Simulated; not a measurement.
System: wurtzite ZnSe, space group P6_3mc, 4 atoms in the cell, relaxed with r2SCAN; a = 4.000 Å, c = 6.569 Å (hexagonal axes). Starting point: PBE, built-in PAW set, no spin polarisation, no spin-orbit coupling, 6×6×2 k mesh, 420 eV cutoff, fixed occupations. Many-body step: G0W0 with empty bands 271, screening cutoff 120 eV and frequency treatment contour deformation.

In PBE the smallest gap over these k points is 1.33 eV, with direct gaps of 1.33 eV at Γ, 3.29 eV at A and 3.99 eV at M.

### What does G0W0 give?

Over the k points that were corrected, the smallest gap goes from 1.33 eV in PBE (direct at Γ) to 2.41 eV in G0W0 (direct at Γ), a change of +1.08 eV (+81 %). Counted from the valence top, the lowest empty level moves by +1.08 eV at Γ, +1.09 eV at A and +0.91 eV at M; over the 11 points that were corrected the shifts run from +0.72 to +1.12 eV: a spread of 0.40 eV on a mean of 1.00 eV, so one scissor shift doesn't describe this level. Only two empty levels a point were corrected, so a higher one could drop under them. The top filled level also moves against the valence top, by −0.14 eV at K. Down to 2.3 eV under the top, the filled levels drop by about 0.06 eV more for each eV of depth, so the valence band is stretched by about 6 %.

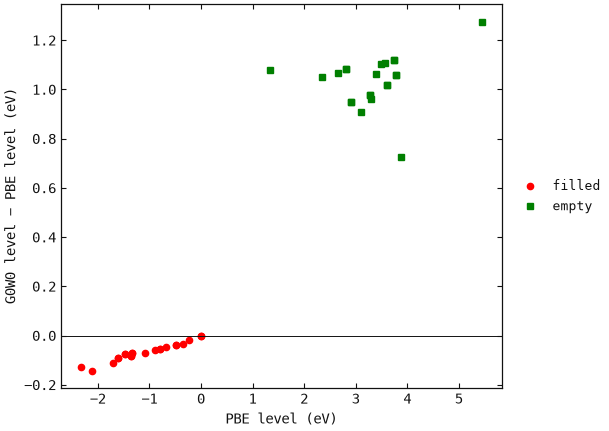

Change of each level from PBE to G0W0 against its PBE energy, both sets counted from their own valence top.

| k point | PBE direct gap (eV) | G0W0 direct gap (eV) |
| --- | --- | --- |
| Γ | 1.33 | 2.41 |
| A | 3.29 | 4.41 |
| M | 3.99 | 4.95 |

The k mesh is coarse (spacing up to 0.48 Å⁻¹), so the values aren't converged. The filled d shell of Zn makes such GW gaps lie low. Spin-orbit coupling is left out, which matters for Se. The usual form of ZnSe is zincblende. Bands, cutoffs and mesh are finite, so these values aren't at the basis limit.

Timing: a run of the calculation behind this (4 atoms in its input) needed 10 min of wall time on 2 threads (processor not recorded). The program was a development build.
